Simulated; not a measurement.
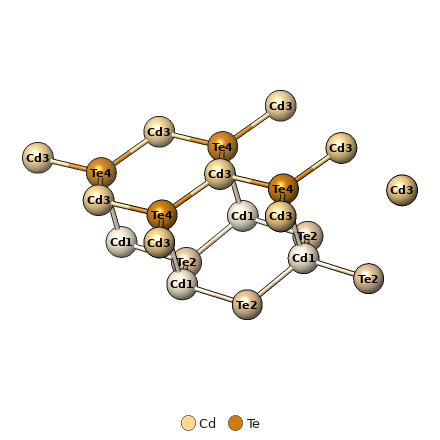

The system is a bilayer of two CdTe sheets of the honeycomb type (4 atoms in the cell); the picture shows the structure at the first grid point; the lower layer is drawn fainter. The upper layer of a bilayer is slid over the lower one; relaxed at each slide: the heights of all atoms; the origin of the map has Te4 above Cd1. Places are given modulo a cell vector. The map is drawn in real space over the plane of the slide. The grid has 9 × 9 points; 19 points were computed and 62 follow by symmetry. Energies are in meV/Å², from the lowest grid point. Level of theory: DFT PBE+D3(BJ), scalar-relativistic, plane waves, PAW. Settings: cutoff 420 eV, k-mesh 6×6×1, gaussian smearing 0.05 eV, no spin polarisation.

Its coordinates:

```yaml
crystal:
  lattice:
    - [4.67955, 0.00000, 0.00000]
    - [-2.33977, 4.05261, 0.00000]
    - [0.00000, 0.00000, 18.55991]
  atoms:
    - { symbol: Cd, position: [0.33333, 0.66666, 0.27860] }
    - { symbol: Te, position: [0.66668, 0.33334, 0.24246] }
    - { symbol: Cd, position: [0.99999, 0.00000, 0.46893] }
    - { symbol: Te, position: [0.33333, 0.66666, 0.44622] }
```

Range: slide of the upper layer along the first cell vector from 0.000 to 0.889; slide of the upper layer along the second cell vector from 0.000 to 0.889.

### Predict the map.

The lowest grid point is at (0/9, 0/9) of the cell vectors. The highest grid point, (3/9, 6/9) of the cell vectors, lies 14.8 meV/Å² above the lowest. Facing atoms of the upper layer at the lowest point: Te above Cd; at the highest: Te above Te of a deeper plane. The relaxed distance between the facing planes is 3.11 Å at the lowest and 3.88 Å at the highest point.

```
second ↓, first →   0/9   1/9   2/9   3/9   4/9   5/9  6/9  7/9  8/9
              8/9   0.9   3.6   8.3  12.0  13.1  12.0  8.3  3.6  0.9
              7/9   3.7   8.3  12.5  14.2  14.2  12.5  8.3  3.7  1.9
              6/9   7.8  12.0  14.2  14.8  14.2  12.0  7.8  4.1  4.1
              5/9  10.4  13.1  14.2  14.2  13.1  10.4  6.7  4.7  6.7
              4/9  10.4  12.0  12.5  12.0  10.4   7.9  5.4  5.4  7.9
              3/9   7.8   8.3   8.3   7.8   6.7   5.4  4.8  5.4  6.7
              2/9   3.7   3.6   3.7   4.1   4.7   5.4  5.4  4.7  4.1
              1/9   0.9   0.9   1.9   4.1   6.7   7.9  6.7  4.1  1.9
              0/9   0.0   0.9   3.7   7.8  10.4  10.4  7.8  3.7  0.9
```

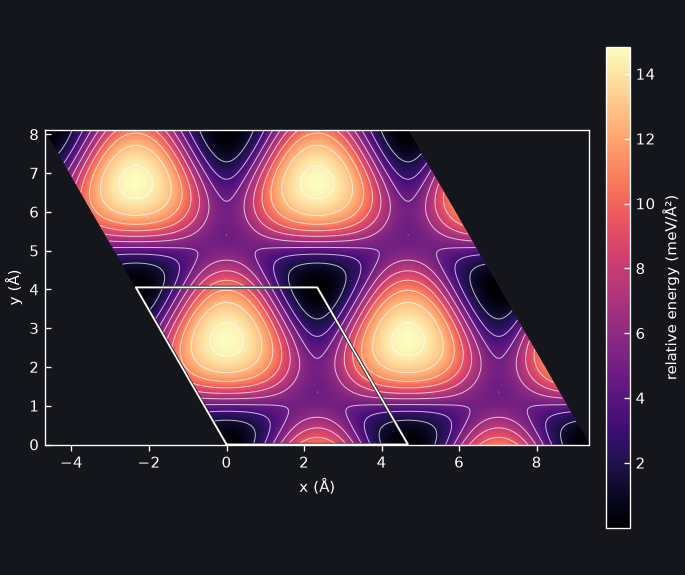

Drawn: a smooth colour map with a few white contour lines, the outline of one cell of the 2 × 2 shown. Between grid points the surface is interpolated.

The whole map (19 points run) took 42 min on 1 thread of Arm Neoverse V1 (shared host).

PAW datasets: the set soft_1.
